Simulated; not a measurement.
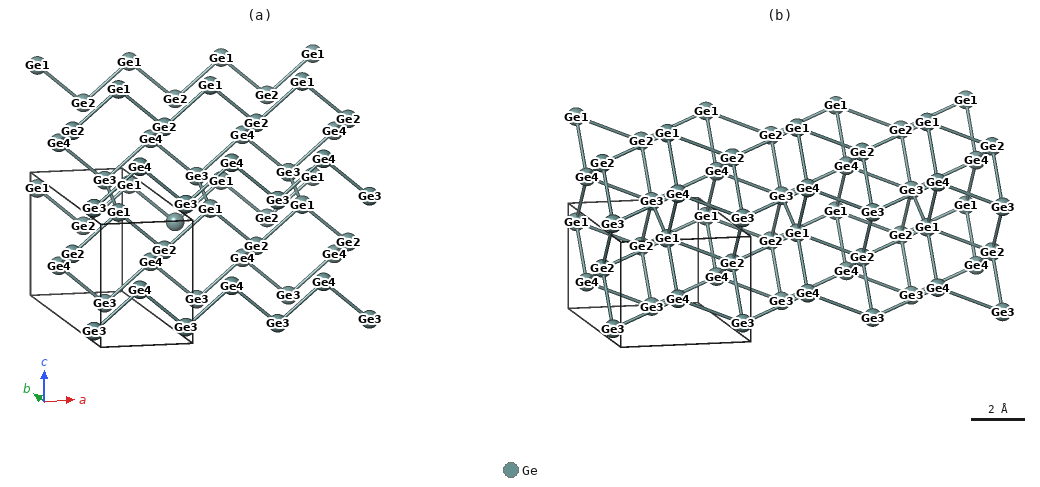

The structure of a crystal of Ge (built on the black phosphorus_64 type) (coarse preliminary run) before (left) and after (right) a relaxation, at one scale.

Style: ball-and-stick. Shown: the conventional cell (2 times the calculation's cell), repeated 3 × 1 × 2 with one cell outlined, slightly off an axis. Lengths and directions refer to the drawn axes.

Case: black phosphorus type (Cmce, No. 64).

Computed with DFT PBE, scalar-relativistic, plane waves, PAW.

Input file:
```yaml
crystal:
  lattice:
    - [1.7853927867, -5.6636327071, 0.0]
    - [1.7853927867, 5.6636327071, 0.0]
    - [0.0, 0.0, 4.7250878585]
  atoms:
    - { symbol: Ge, position: [0.098, 0.902, 0.91] }
    - { symbol: Ge, position: [0.598, 0.402, 0.59] }
    - { symbol: Ge, position: [0.902, 0.098, 0.09] }
    - { symbol: Ge, position: [0.402, 0.598, 0.41] }
basis:
  ecutwfc: 420
kpoints:
  mp_grid: { grid: [6, 6, 4] }
hamiltonian:
  xc: pbe
scf:
  occupations: { method: gaussian, width: 0.1 }
  lower_state_search: "off"
output:
  forces: true
  stress: true
  eigenvalues: true
relax:
  adjacent_minimum: "off"
  f_tol: 0.04
  max_steps: 70
  cell: { stress_tol: 0.4 }
```

Q: Describe what moved and what it gained.

A: The largest moves relative to the cell, 0.46 Å, are those of Ge1, Ge2, Ge3 and Ge4. Ge4 goes along [0 2 −1]. The drawn cell changes as follows: a 3.571 → 5.049 Å (+41.4 %), b 11.327 → 8.476 Å (−25.2 %), c 4.725 → 4.040 Å (−14.5 %); the volume changes by −9.5 %. Among the contacts that change: Ge1–Ge4 4.176 → 2.634 Å, Ge1–Ge2 2.340 → 2.732 Å, Ge1–Ge3 2.377 → 2.728 Å. New near contacts form: Ge1–Ge4 (4.18 → 2.63 Å), Ge2–Ge3 (4.18 → 2.63 Å). Among the angles between lasting bonds that change: Ge2–Ge1–Ge2 99.5° → 135.1°, Ge2–Ge1–Ge3 103.4° → 97.9°. The space group stays Cmce (No. 64). The energy falls by 477 meV per atom in 18 accepted moves (22 points after the start). Largest force component: 1.3 eV/Å at the start, 0.011 eV/Å at the end. Pressure: 9.71 GPa at the start and −0.19 GPa at the end. The line search rejected the trial step at point 15 of the run, counted from 0. At 3 points the geometry stayed and the basis and grid were re-selected for the new cell (energy shift of 15.0 meV per atom at most each time). The run took about 60 core-seconds on a shared host.
